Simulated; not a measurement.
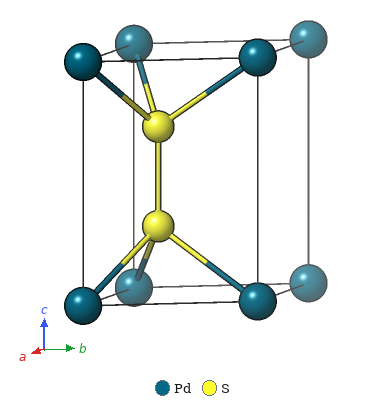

Drawn in the ball-and-stick manner and seen slightly off an axis. Atoms at the boundary of the conventional unit cell (the box) are drawn once for each face, edge or corner they touch. Cell: a = 3.59 Å, b = 3.59 Å, c = 4.90 Å, α = 90.00°, β = 90.00°, γ = 120.00°.

Origin of the cell: a structure type filled with these elements by a generator (whether the compound takes this form wasn't checked). Earlier steps of the study may have refined or changed the cell and positions. It was the input of a calculation with the program.

Characterise what is shown.

The stoichiometry is PdS₂. Its lattice is primitive hexagonal, its space group P-6m2 (No. 187). One cell contains 1 Pd, 2 S, 3 atoms in all. The Pd atoms are each bonded to six S in a distorted trigonal prismatic arrangement at about 2.5 Å. The S atoms are each bonded to three Pd and one S (about 2.5 Å to Pd, 2.0 Å to S). The bonds build a three-dimensional framework.

The numbers come from an electronic-structure code, DFT r2SCAN, scalar-relativistic, plane waves, PAW, using plane waves up to 500 eV, k-point mesh 15×15×10, Gaussian smearing of 0.1 eV, no spin polarisation.

Is the electronic structure metallic or gapped?

No gap: in this calculation bands cross the Fermi level.

State the Bader charges by element.

Pd +0.36 e; S -0.18 e.

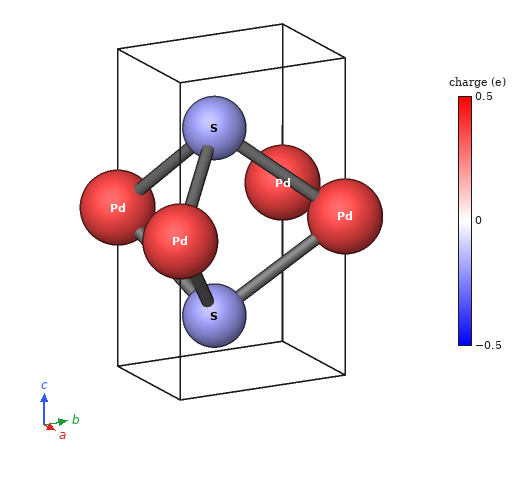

The atoms coloured by those charges. The run's cell of 3 atoms is drawn, so axes and origin can differ from the first picture.

Can this geometry be taken as optimised?

No. The largest force is 0.34 eV/Å, on S. The pressure is 1.9 GPa, so the cell would expand.

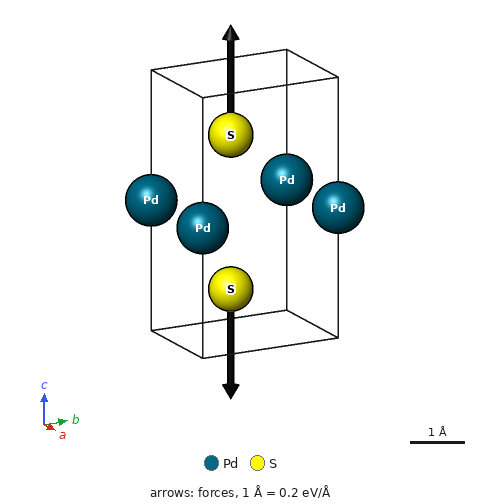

The forces as arrows. The run's cell of 3 atoms is drawn, so axes and origin can differ from the first picture.

The r2SCAN single point behind this (3 atoms in its input) took 44 s (wall time) on one thread of AMD EPYC 9R45 (Zen 5), with a peak memory of 0.65 GiB. Launch command: `dft run input.yaml --threads 1 --pin off --max-ram 2048MiB --backend cpu --events-out ev --progress --plain --runs-dir out`. The host was shared with other jobs. The program was a development build.
